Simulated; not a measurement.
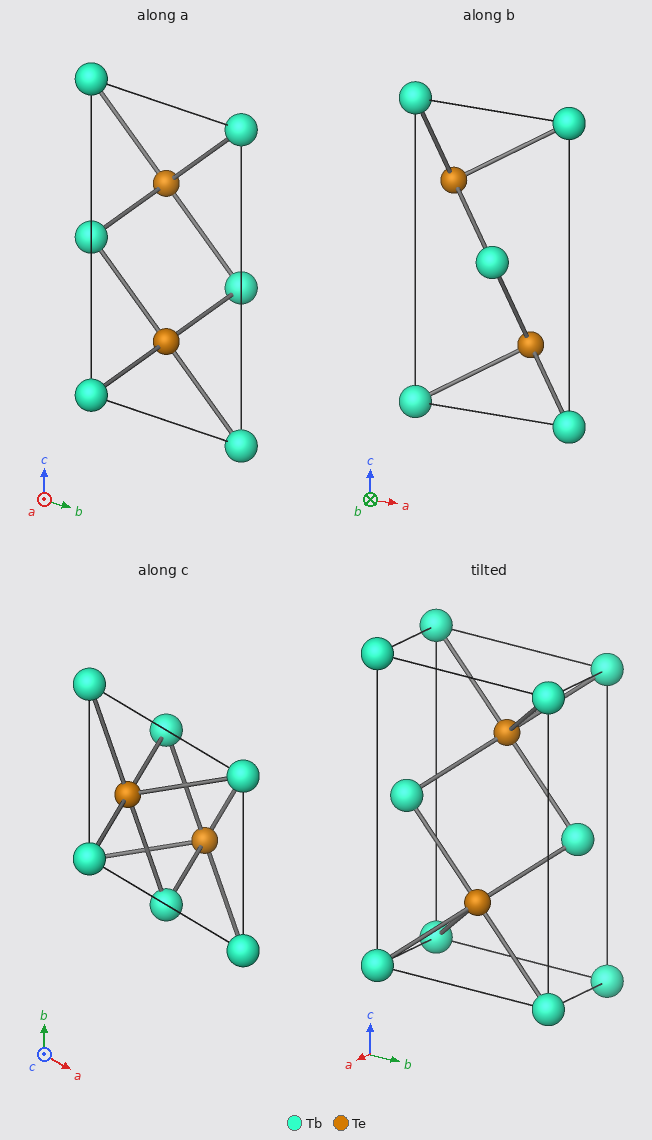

The crystal in a ball-and-stick representation, seen along the a axis, along the b axis, along the c axis and slightly off an axis. The lines enclose the unit cell; boundary atoms appear with their images.

Lattice parameters: a = 4.3156 Å, b = 4.3817 Å, c = 7.6196 Å, α = 106.224°, β = 90.000°, γ = 119.503°.

Record the structure as a CIF in P1 with every atom of the cell.

```cif
data_structure
_symmetry_space_group_name_H-M 'P 1'
_symmetry_Int_Tables_number 1
_cell_length_a 4.3156
_cell_length_b 4.3817
_cell_length_c 7.6196
_cell_angle_alpha 106.224
_cell_angle_beta 90.000
_cell_angle_gamma 119.503
_cell_volume 118.76
loop_
_atom_site_label
_atom_site_type_symbol
_atom_site_fract_x
_atom_site_fract_y
_atom_site_fract_z
_atom_site_occupancy
Tb1 Tb 0.0000 0.0000 0.0000 1
Te1 Te 0.2500 0.5000 0.7500 1
Tb2 Tb 0.5000 0.0000 0.5000 1
Te2 Te 0.7500 0.5000 0.2500 1
```

The model was built from a structure type known for this compound. It was relaxed at fixed volume with DFT PBE+U, scalar-relativistic, plane waves, PAW.

The PBE+U fixed-volume relaxation behind this (4 atoms in its input) took 1.8 min of wall time on 2 threads of Arm Neoverse V1, with a peak memory of 1.2 GiB. Launch command: `dft run input.yaml --threads 2 --pin off --max-ram 2662MiB --backend cpu --events-out ev --progress --plain --runs-dir out`. The host was shared with other jobs. The program was a development build.
